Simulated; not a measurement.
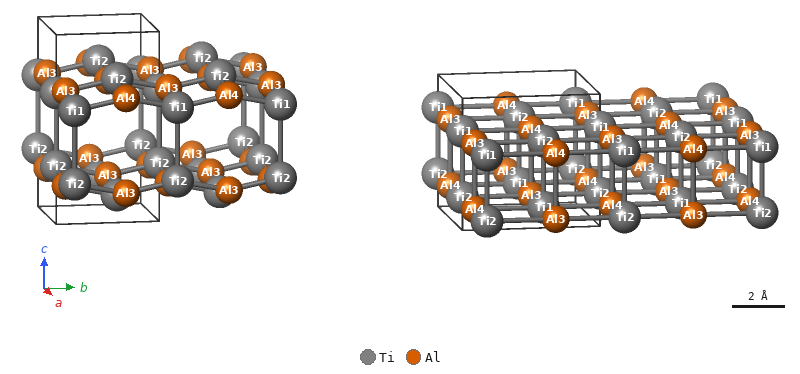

Two geometries of a crystal of TiAl (a generated structure, set up in I4/mmm) (coarse preliminary run), drawn at one scale. One is the start of a relaxation, the other its converged end. A ball-and-stick model of the conventional cell (2 times the calculation's cell), repeated 2 × 2 × 1 with one cell outlined, seen slightly off an axis. Lengths and directions refer to the drawn axes.

Method: DFT PBE, scalar-relativistic, plane waves, PAW. Set-up: plane-wave cutoff 420 eV; k-point mesh 6 × 6 × 6; occupations gaussian; smearing width 0.1 eV; no spin polarisation; cell and atoms relaxed; force threshold 0.04 eV/Å; at most 70 steps.

Q: Which of the two is the end point?

A: The right one is the relaxed one. The energy falls by 3281 meV per atom in 15 accepted moves (18 points after the start). Largest force component: 5.2 eV/Å at the start, under 0.0001 eV/Å at the end. The pressure goes from 90.67 to −0.04 GPa. At 3 points the geometry stayed and the basis and grid were re-selected for the new cell (energy shift of 128 meV per atom at most each time). The largest moves relative to the cell, 0.29 Å, are those of Ti1 and Ti2. Ti1 goes along +c. Al stays in place. The drawn cell changes as follows: a = b 4.039 → 5.396 Å (+33.6 %), c 7.440 → 5.184 Å (−30.3 %); the volume changes by +24.4 %. Near-neighbour distances that change, for instance: Ti1–Ti2 4.554 → 2.592 Å, Al3–Al4 3.720 → 2.592 Å, Ti1–Ti2 (another image) 2.975 → 3.816 Å, Ti1–Al3 2.062 → 2.698 Å. New near contacts form: Al3–Al4 (3.72 → 2.59 Å), Ti1–Ti2 (4.55 → 2.59 Å). Among the angles between lasting bonds that change: Al3–Ti1–Al3 156.7° → 180.0°, Ti1–Al3–Ti1 156.7° → 180.0°, Ti2–Ti1–Al3 101.7° → 90.0°. The space group (tolerance 0.01 Å) goes from I4/mmm (No. 139) to P4/mmm (No. 123). Cost: 70 s on 1 thread of Intel(R) Xeon(R) Processor @ 2.70GHz, on a shared host, peak memory 0.39 GiB.
